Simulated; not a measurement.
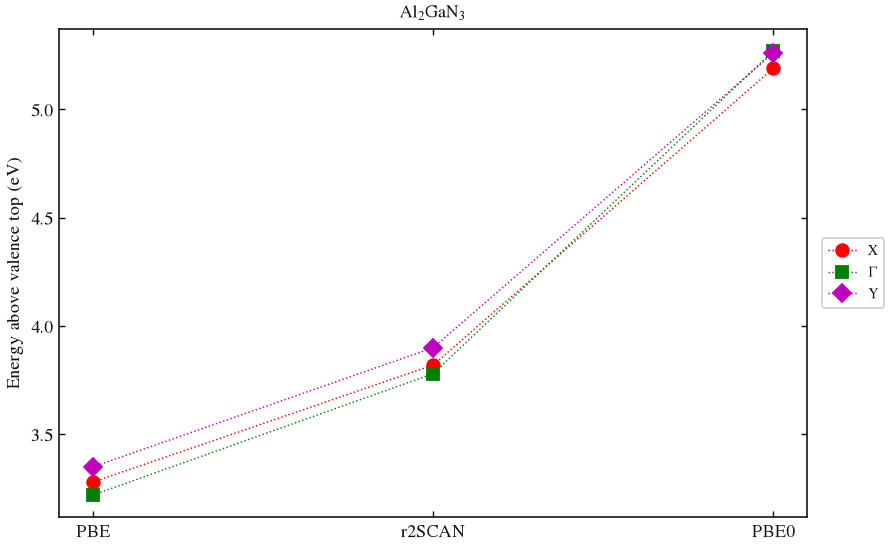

Lowest conduction level at each named k point, counted from the valence-band top at Γ, by several methods on one cell of Al2GaN3 (ordered alloy on zincblende lattice), space group I-4m2 (No. 119), 6 atoms in the primitive cell, relaxed with r2SCAN; a = 3.123 Å, c = 13.209 Å (tetragonal axes). All runs are without spin-orbit coupling and carry no moments. In reduced coordinates of the cell that was run, X is (−0.5, 0.5, 0) and Y is (−0.5, 0.5, −0.028). The cell is at 5 GPa in PBE.

| method | program | X (eV) | Γ (eV) | Y (eV) |
| --- | --- | --- | --- | --- |
| PBE | unnamed code | 3.28 | 3.22 | 3.35 |
| r2SCAN | unnamed code | 3.82 | 3.78 | 3.90 |
| PBE0 | unnamed code | 5.19 | 5.27 | 5.26 |

> What does HSE06 give? It was run as: HSE06, built-in PAW set, 6×6×6 k mesh, 420 eV cutoff, fixed occupations.

HSE06 screens off the long-range part of PBE0's exact exchange, so it lies between PBE and PBE0, here 0.73 eV under PBE0 at X. HSE06 gives 4.46 eV at X, 4.56 eV at Γ and 4.53 eV at Y, which is +1.18 eV from PBE at X.

> Does HSE06 shift these levels rigidly from PBE?

The shifts are +1.18 eV at X, +1.34 eV at Γ and +1.18 eV at Y, and at points that aren't plotted +1.54 eV (N), +1.18 eV (Z), +1.22 eV (P) and +1.55 eV (Σ): over the named points that both runs hold, a spread of 0.37 eV on a mean of 1.31 eV, so one shift describes them only roughly.

> How do the methods rank at X?

From low to high: PBE 3.28, r2SCAN 3.82, HSE06 4.46, PBE0 5.19 eV.

Settings. PBE: built-in PAW set, 12×12×12 k mesh, 420 eV cutoff, Fermi-Dirac smearing of 0.02 eV. r2SCAN: built-in PAW set, 12×12×12 k mesh, 500 eV cutoff, fixed occupations. PBE0: built-in PAW set, 6×6×6 k mesh, 420 eV cutoff, fixed occupations.

The cell was built by a generator and needn't be a form met in nature. r2SCAN, HSE06 and PBE0: the PAW data sets were made with another functional. LDA, GGA and most meta-GGA functionals understate gaps. HSE06 and PBE0: the k mesh is coarse, so the values aren't converged, least of all with exact exchange. In reduced coordinates of the cell that was run, N is (0, 0.5, −0.5), Z is (0.5, 0.5, −0.5), P is (−0.25, 0.75, −0.25) and Σ is (−0.264, 0.264, −0.264).

Wall times with 6 atoms in the input: PBE band structure, 8.7 s; r2SCAN single point, 16 s; PBE0 single point, 1.9 min; HSE06 single point, 2 min. They ran on 4 threads of Arm Neoverse V2. Launch command: `dft run input.yaml --threads 4 --pin off --max-ram 6451MiB --backend cpu --events-out ev --progress --plain --runs-dir out`. The times give a sense of scale, and aren't a controlled comparison. The hosts were shared, so the times are rough. The program was a development build.
